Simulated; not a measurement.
**Si6N: density, localisation and related maps**

Input

```
crystal:
  lattice:
    - [6.0855228344, 0.0, 0.0]
    - [0.0, 6.0855228344, 0.0]
    - [0.0, 0.0, 6.0855228344]
  atoms:
    - { symbol: Si, position: [0.0, 0.0, 0.2859916805] }
    - { symbol: Si, position: [0.0, 0.0, 0.7140083195] }
    - { symbol: Si, position: [0.2859916805, 0.0, 0.0] }
    - { symbol: Si, position: [0.7140083195, 0.0, 0.0] }
    - { symbol: Si, position: [0.0, 0.2859916805, 0.0] }
    - { symbol: Si, position: [0.0, 0.7140083195, 0.0] }
    - { symbol: "N", position: [0.5, 0.5, 0.5], spin: 2.99 }
basis:
  ecutwfc: 420
kpoints:
  mp_grid: { grid: [6, 6, 6] }
hamiltonian:
  xc: pbe
scf:
  occupations: { method: gaussian, width: 0.1 }
output:
  forces: true
  stress: true
  eigenvalues: true
  populations: true
  write_density: true
  write_potential: true
  elf: true
  volumetric_format: npy
magnetization:
  spin_polarized: true
relax:
  adjacent_minimum: "off"
  f_tol: 0.01
  max_steps: 80
  cell: { stress_tol: 0.05 }
```

Launched as:

```sh
dft run input.yaml --threads 1 --pin off --max-ram 2560MiB --backend cpu --events-out ev --progress --plain --runs-dir out
```

Below, planes, directions and counts refer to the conventional cell (a = 6.09 Å, b = 6.09 Å, c = 6.09 Å, α = 90.00°, β = 90.00°, γ = 90.00°).

Space group Pm-3m; a structure generated by program, which may or may not match a known phase; spin-polarised.

Computed with DFT PBE, scalar-relativistic, plane waves, PAW.

In a PAW calculation such maps are meaningful between the atoms, not at the nuclei.

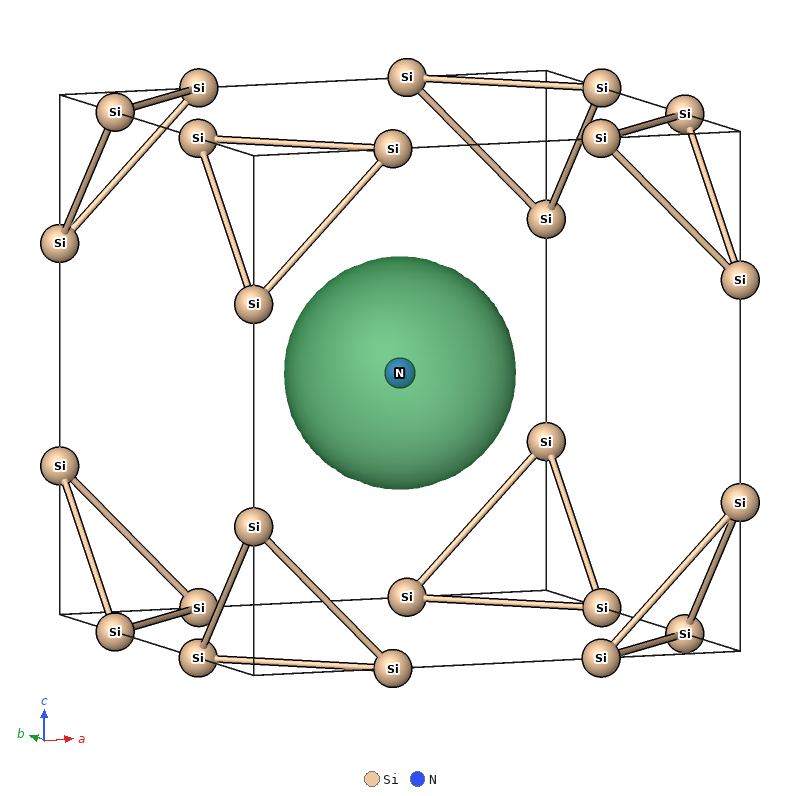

Figure 1. Isosurface of the magnetisation density (up minus down) at +0.03 e/Å³ (green), seen slightly off an axis. Sticks mark near contacts.

**Which atoms carry the moments, and with what signs?**

The largest spin moments sit on N: +2.7 μB in one cell of 7 atoms: parallel main moments, as they must be, since the calculation's own cell holds one magnetic site. The cell of the calculation (7 atoms) carries 2.4 μB of net spin moment.

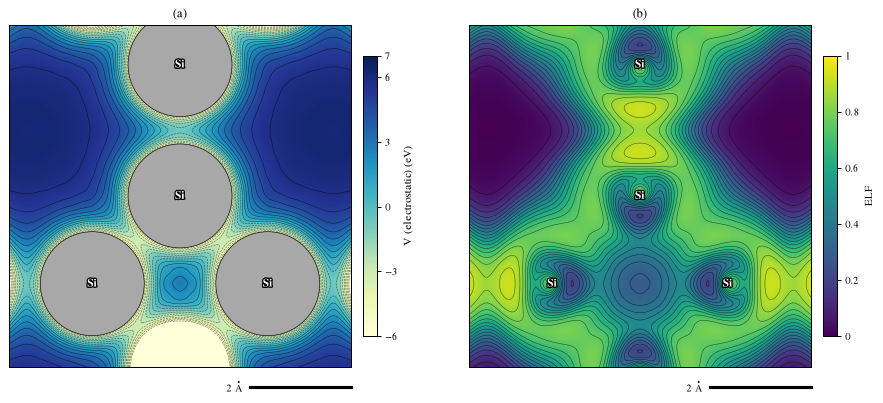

Figure 2. (a) electrostatic potential (local pseudopotential plus Hartree) felt by an electron; (b) ELF on the (010) plane of the conventional cell. Grey discs cover the atomic cores in the potential map.

**What does the map show?**

- Atoms in the plane: Si.
- Si–Si (2.46 Å): the ELF peaks at about 0.70 between the atoms.
- Outside the cores the potential energy rises away from the atoms and is highest about 2.9 Å from the nearest atoms; its zero is arbitrary.

**Does the calculation make it a metal, or give it a gap?**

It is gapless in this calculation (a metal or semimetal).

The PBE cell relaxation behind this (7 atoms in its input) took 91 s on one thread of Intel Xeon at 2.5 GHz (Skylake/Cascade Lake), with a peak memory of 0.58 GiB. The host was shared, and the program was a development build.
